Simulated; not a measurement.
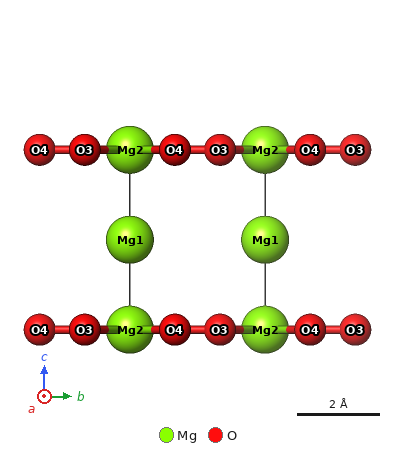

This is the input geometry for a relaxation of solid MgO (a generated structure, set up in P6/mmm) (coarse preliminary run). A ball-and-stick model of the cell of the calculation, seen along the a axis.

Theory: DFT PBE, scalar-relativistic, plane waves, PAW.

The input:
```yaml
crystal:
  lattice:
    - [3.81647364, 0.0, 0.0]
    - [-1.90823682, 3.30516313, 0.0]
    - [0.0, 0.0, 4.39526815]
  atoms:
    - { symbol: Mg, position: [0.0, 0.0, 0.5] }
    - { symbol: Mg, position: [0.0, 0.0, 0.0] }
    - { symbol: O, position: [0.33333333, 0.66666667, 0.0], spin: 1.0 }
    - { symbol: O, position: [0.66666667, 0.33333333, 0.0], spin: 1.0 }
basis:
  ecutwfc: 420
kpoints:
  mp_grid: { grid: [6, 6, 4] }
hamiltonian:
  xc: pbe
scf:
  occupations: { method: gaussian, width: 0.1 }
  lower_state_search: "off"
output:
  forces: true
  stress: true
  eigenvalues: true
  populations: true
magnetization:
  spin_polarized: true
relax:
  adjacent_minimum: "off"
  f_tol: 0.04
  max_steps: 70
  cell: { stress_tol: 0.4 }
```

Run as
```bash
dft run input.yaml --threads 1 --pin off --max-ram 2560MiB --backend cpu --events-out ev --progress --plain --runs-dir out
```

Predict the outcome.

Answer. The atoms keep their places relative to the cell (all moves are under 0.005 Å). Cell: a = b 3.816 → 3.658 Å (−4.2 %), c 4.395 → 6.912 Å (+57.3 %). Volume +44.4 %. Some distances before and after: Mg1–Mg2 2.198 → 3.456 Å, Mg2–O3 2.203 → 2.112 Å. The space group stays P6/mmm (No. 191). The energy falls by 2.412 eV per cell of the calculation in 15 accepted moves (20 points after the start). All forces vanish by symmetry, so only the cell relaxes. The pressure goes from 11.23 to 0.04 GPa. The line search rejected the trial step at point 6 of the run, counted from 0. At 4 points the geometry stayed and the basis and grid were re-selected for the new cell (energy shift of 0.326 eV per cell of the calculation at most each time). The program noted that the starting moments weren't kept. The run took 69 s on 1 thread of Arm Neoverse V2 (shared host), peak memory 0.34 GiB.

The structure at the end:

```xyz
4
Lattice="3.6577 0.0000 0.0000 -1.8288 3.1677 0.0000 0.0000 0.0000 6.9117" Properties=species:S:1:pos:R:3 pbc="T T T"
Mg   -1.8288    3.1677    3.4559
Mg   -1.8288    3.1677    0.0000
O     0.0000    2.1118    0.0000
O     1.8288    1.0559    0.0000
```

The end point in the same view:

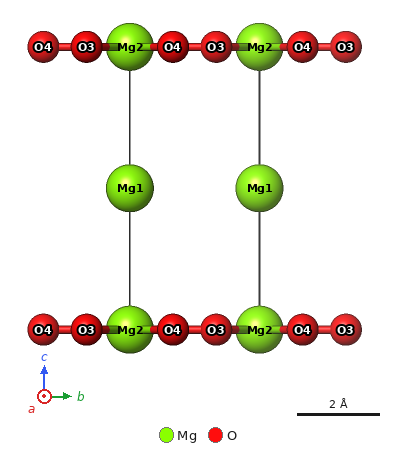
